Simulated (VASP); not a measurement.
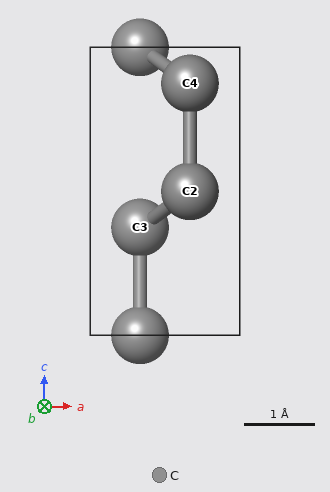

*The input geometry (ball-and-stick view of the cell of the calculation, along the b axis; atoms are numbered from 1 in the order of the input).*

Near neighbours in the crystal (not all of them lie inside the picture): C has 4 C at 1.54 to 1.56 Å.

## Single-point calculation, with input and output: C

C (4 atoms in the cell), computed with DFT, plane waves, PAW, settings varied from a PBE run (VASP 6.6.1).

The structure was built on a prototype by a generator. The geometry comes from this level: r2SCAN (a point of a series of strains).

**INCAR**
```
ENCUT = 520.000000
SIGMA = 0.020000
EDIFF = 1.00e-07
GGA = PE
PREC = Accurate
IBRION = -1
ISIF = 2
ISMEAR = -1
NBANDS = 16
NSW = 0
LASPH = .TRUE.
LCHARG = .FALSE.
LWAVE = .FALSE.
LREAL = .FALSE.
NELECT = 16.5
ADDGRID = .TRUE.
NELM = 81
```

**KPOINTS**
```
KPOINTS created by Atomic Simulation Environment
0
Gamma
12 12 6
0 0 0
```

**POSCAR**
```
C
 1.0000000000000000
     2.5031953717780824    0.0000000000287717    0.0000000000000000
    -1.2515976859139586    2.1678307825810661    0.0000000000000000
    -0.0000000000000000    0.0000000000000000    4.1688692921454775
 C
   4
Cartesian
 -0.0000000000166113  1.4452205217303011  0.0009643286881245
  1.2515976858807356  0.7226102608795363  2.0853989747608632
 -0.0000000000166113  1.4452205217303011  1.5623616558664297
  1.2515976858807356  0.7226102608795363  3.6467963019391694
```

Run on 1 CPU thread, shared host.

Launched with:
```bash
mpirun -np 1 vasp_std
```

**OSZICAR**
```
N       E                     dE             d eps       ncg     rms          rms(c)
DAV:   1     0.299587840263E+02    0.29959E+02   -0.84971E+03  2432   0.989E+02
DAV:   2    -0.286444850447E+02   -0.58603E+02   -0.54754E+02  3480   0.192E+02
DAV:   3    -0.305007131549E+02   -0.18562E+01   -0.18452E+01  3024   0.289E+01
DAV:   4    -0.305079807280E+02   -0.72676E-02   -0.72666E-02  3024   0.221E+00
DAV:   5    -0.305080149996E+02   -0.34272E-04   -0.34271E-04  3008   0.136E-01    0.817E+00
DAV:   6    -0.292326727317E+02    0.12753E+01   -0.98072E-01  2776   0.609E+00    0.472E+00
DAV:   7    -0.288919188962E+02    0.34075E+00   -0.71100E-01  3136   0.550E+00    0.123E+00
DAV:   8    -0.288938708104E+02   -0.19519E-02   -0.11510E-02  2624   0.779E-01    0.136E-01
DAV:   9    -0.288934308464E+02    0.43996E-03   -0.11064E-03  3008   0.215E-01    0.242E-02
DAV:  10    -0.288934519718E+02   -0.21125E-04   -0.22147E-05  2824   0.431E-02    0.627E-03
DAV:  11    -0.288934518268E+02    0.14498E-06   -0.19293E-06  2880   0.104E-02    0.123E-03
DAV:  12    -0.288934516383E+02    0.18853E-06   -0.91553E-08  2080   0.248E-03    0.418E-04
DAV:  13    -0.288934516259E+02    0.12316E-07   -0.14025E-08  1576   0.962E-04
   1 F= -.28893452E+02 E0= -.28893100E+02  d E =-.702378E-03
```

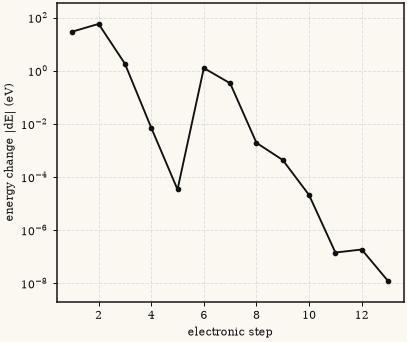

*Convergence of the self-consistent field: energy change |dE| against the electronic step.*

It takes 13 electronic steps. The density is held fixed in the first few steps, and dE rises again when its update begins.

**Parts of OUTCAR**
```
k-points           NKPTS =     76   k-points in BZ     NKDIM =     76   number of bands    NBANDS=     16

   NELECT =      16.5000    total number of electrons

   dimension x,y,z NGX =    20 NGY =   20 NGZ =   32
   dimension x,y,z NGXF=    40 NGYF=   40 NGZF=   64

  energy-cutoff  :      520.00
  volume of cell :       22.62
      direct lattice vectors                 reciprocal lattice vectors
     2.503195372  0.000000000  0.000000000     0.399489393  0.230645309  0.000000000
    -1.251597686  2.167830783  0.000000000    -0.000000000  0.461290617  0.000000000
     0.000000000  0.000000000  4.168869292     0.000000000  0.000000000  0.239873196

 k-points in reciprocal lattice and weights: KPOINTS created by Atomic Simulation Env
   0.00000000  0.00000000  0.00000000       0.001
   0.08333333  0.00000000  0.00000000       0.007
   0.16666667  0.00000000  0.00000000       0.007
   0.25000000  0.00000000  0.00000000       0.007
   0.33333333  0.00000000  0.00000000       0.007
   0.41666667  0.00000000  0.00000000       0.007
   0.50000000  0.00000000  0.00000000       0.003
   0.08333333  0.08333333  0.00000000       0.007
   0.16666667  0.08333333  0.00000000       0.014
   0.25000000  0.08333333  0.00000000       0.014
   0.33333333  0.08333333  0.00000000       0.014
   0.41666667  0.08333333  0.00000000       0.014
   0.16666667  0.16666667  0.00000000       0.007
   0.25000000  0.16666667  0.00000000       0.014
   0.33333333  0.16666667  0.00000000       0.014
   0.41666667  0.16666667  0.00000000       0.007
   0.25000000  0.25000000  0.00000000       0.007
   0.33333333  0.25000000  0.00000000       0.014
   0.33333333  0.33333333  0.00000000       0.002
   0.00000000  0.00000000  0.16666667       0.002
   0.08333333  0.00000000  0.16666667       0.014
   0.16666667  0.00000000  0.16666667       0.014
   0.25000000  0.00000000  0.16666667       0.014
   0.33333333  0.00000000  0.16666667       0.014
   0.41666667  0.00000000  0.16666667       0.014
   0.50000000  0.00000000  0.16666667       0.007
   0.08333333  0.08333333  0.16666667       0.014
   0.16666667  0.08333333  0.16666667       0.028
   0.25000000  0.08333333  0.16666667       0.028
   0.33333333  0.08333333  0.16666667       0.028
   0.41666667  0.08333333  0.16666667       0.028
   0.16666667  0.16666667  0.16666667       0.014
   0.25000000  0.16666667  0.16666667       0.028
   0.33333333  0.16666667  0.16666667       0.028
   0.41666667  0.16666667  0.16666667       0.014
   0.25000000  0.25000000  0.16666667       0.014
   0.33333333  0.25000000  0.16666667       0.028
   0.33333333  0.33333333  0.16666667       0.005
   0.00000000  0.00000000  0.33333333       0.002
   0.08333333  0.00000000  0.33333333       0.014
   0.16666667  0.00000000  0.33333333       0.014
   0.25000000  0.00000000  0.33333333       0.014
   0.33333333  0.00000000  0.33333333       0.014
   0.41666667  0.00000000  0.33333333       0.014
   0.50000000  0.00000000  0.33333333       0.007
   0.08333333  0.08333333  0.33333333       0.014
   0.16666667  0.08333333  0.33333333       0.028
   0.25000000  0.08333333  0.33333333       0.028
   0.33333333  0.08333333  0.33333333       0.028
   0.41666667  0.08333333  0.33333333       0.028
   0.16666667  0.16666667  0.33333333       0.014
   0.25000000  0.16666667  0.33333333       0.028
   0.33333333  0.16666667  0.33333333       0.028
   0.41666667  0.16666667  0.33333333       0.014
   0.25000000  0.25000000  0.33333333       0.014
   0.33333333  0.25000000  0.33333333       0.028
   0.33333333  0.33333333  0.33333333       0.005
   0.00000000  0.00000000  0.50000000       0.001
   0.08333333  0.00000000  0.50000000       0.007
   0.16666667  0.00000000  0.50000000       0.007
   0.25000000  0.00000000  0.50000000       0.007
   0.33333333  0.00000000  0.50000000       0.007
   0.41666667  0.00000000  0.50000000       0.007
   0.50000000  0.00000000  0.50000000       0.003
   0.08333333  0.08333333  0.50000000       0.007
   0.16666667  0.08333333  0.50000000       0.014
   0.25000000  0.08333333  0.50000000       0.014
   0.33333333  0.08333333  0.50000000       0.014
   0.41666667  0.08333333  0.50000000       0.014
   0.16666667  0.16666667  0.50000000       0.007
   0.25000000  0.16666667  0.50000000       0.014
   0.33333333  0.16666667  0.50000000       0.014
   0.41666667  0.16666667  0.50000000       0.007
   0.25000000  0.25000000  0.50000000       0.007
   0.33333333  0.25000000  0.50000000       0.014
   0.33333333  0.33333333  0.50000000       0.002

 E-fermi :  15.1621

 k-point     1 :       0.0000    0.0000    0.0000
  band No.  band energies     occupation
      1     -11.9275      2.00000
      2      -6.3128      2.00000
      3      -3.8235      2.00000
      4       6.8807      2.00000
      5       6.8807      2.00000
      6       9.4988      2.00000
      7       9.9782      2.00000
      8       9.9782      2.00000
      9      14.9246      1.99999
     10      14.9246      1.99999
     11      15.2704      0.00887
     12      18.0989      0.00000
     13      19.5087      0.00000
     14      19.5087      0.00000
     15      24.1311      0.00000
     16      27.4067      0.00000

 k-point     2 :       0.0833    0.0000    0.0000
  band No.  band energies     occupation
      1     -11.7538      2.00000
      2      -6.1566      2.00000
      3      -3.6608      2.00000
      4       6.0138      2.00000
      5       6.5217      2.00000
      6       9.2429      2.00000
      7       9.2430      2.00000
      8       9.6599      2.00000
      9      15.0159      1.99866
     10      15.3890      0.00002
     11      15.5759      0.00000
     12      18.6458      0.00000
     13      19.6526      0.00000
     14      20.0615      0.00000
     15      24.3376      0.00000
     16      27.0452      0.00000

 k-point     3 :       0.1667    0.0000    0.0000
  band No.  band energies     occupation
      1     -11.2348      2.00000
      2      -5.6893      2.00000
      3      -3.1834      2.00000
      4       3.9862      2.00000
      5       5.7044      2.00000
      6       7.5201      2.00000
      7       8.5308      2.00000
      8       8.9175      2.00000
      9      14.9970      1.99948
     10      16.1964      0.00000
     11      16.4241      0.00000
     12      19.8592      0.00000
     13      19.9324      0.00000
     14      21.4660      0.00000
     15      24.9685      0.00000
     16      24.9881      0.00000

 k-point     4 :       0.2500    0.0000    0.0000
  band No.  band energies     occupation
      1     -10.3775      2.00000
      2      -4.9162      2.00000
      3      -2.4448      2.00000
      4       1.5906      2.00000
      5       4.8207      2.00000
      6       5.4207      2.00000
      7       7.4355      2.00000
      8       8.0956      2.00000
      9      14.8170      2.00000
     10      16.8841      0.00000
     11      17.4054      0.00000
     12      20.0596      0.00000
     13      20.1603      0.00000
     14      23.2425      0.00000
     15      24.5952      0.00000
     16      25.4845      0.00000

 k-point     5 :       0.3333    0.0000    0.0000
  band No.  band energies     occupation
      1      -9.1989      2.00000
      2      -3.8496      2.00000
      3      -1.8995      2.00000
      4      -0.3803      2.00000
      5       3.2664      2.00000
      6       4.0950      2.00000
      7       6.0728      2.00000
      8       7.4110      2.00000
      9      14.5937      2.00000
     10      17.5677      0.00000
     11      17.9811      0.00000
     12      19.0049      0.00000
     13      20.3668      0.00000
     14      24.5021      0.00000
     15      24.9407      0.00000
     16      26.2352      0.00000

 [... the levels of 70 k-points are left out ...]

 k-point    76 :       0.3333    0.3333    0.5000
  band No.  band energies     occupation
      1      -3.6560      2.00000
      2      -3.6560      2.00000
      3      -2.5954      2.00000
      4      -2.5954      2.00000
      5       0.3405      2.00000
      6       0.3405      2.00000
      7       5.6528      2.00000
      8       5.6528      2.00000
      9      17.3566      0.00000
     10      17.3566      0.00000
     11      18.8862      0.00000
     12      18.8862      0.00000
     13      22.5893      0.00000
     14      22.5893      0.00000
     15      25.3759      0.00000
     16      25.3759      0.00000

  Total        9.9457865      9.9457865      6.1329702     -0.0000000      0.0000000     -0.0000000
  in kB      704.3869654    704.3869654    434.3532101     -0.0000000      0.0000000     -0.0000000
  external PRESSURE =     614.3757137 kB  Pullay stress =       0.0000000 kB

 POSITION                                       TOTAL-FORCE (eV/Angst)
 -----------------------------------------------------------------------------------
     -0.00000      1.44522      0.00096         0.000000     -0.000000      1.404519
      1.25160      0.72261      2.08540        -0.000000     -0.000000      1.404519
     -0.00000      1.44522      1.56236         0.000000     -0.000000     -1.404519
      1.25160      0.72261      3.64680         0.000000      0.000000     -1.404519
 -----------------------------------------------------------------------------------
    total drift:                                0.000000     -0.000000      0.000000

  FREE ENERGIE OF THE ION-ELECTRON SYSTEM (eV)
  ---------------------------------------------------
  free  energy   TOTEN  =       -28.8934516259 eV

  energy  without entropy=      -28.8927492483  energy(sigma->0) =      -28.89310044
```

**Key numbers**

```csv
quantity,value
outcome,converged
space group (tolerance 0.01 Å),P6₃/mmc (194)
electrons treated,16.500
free energy,−28.8935 eV
Fermi energy,15.162 eV
pressure,61.44 GPa
largest force (length of the vector),1.405 eV/Å
wall time,23 s
peak memory,0.16 GiB
```

**Remarks**

Settings noted for this run: NELECT changed by +0.5 from the neutral count; ADDGRID = .TRUE.; NELM = 81. These settings are looser than, or depart from, a standard set-up, so the numbers are not reference values for this system.

Hardware used: one MPI rank of Intel Xeon Platinum 8488C. The machine was shared with other jobs.
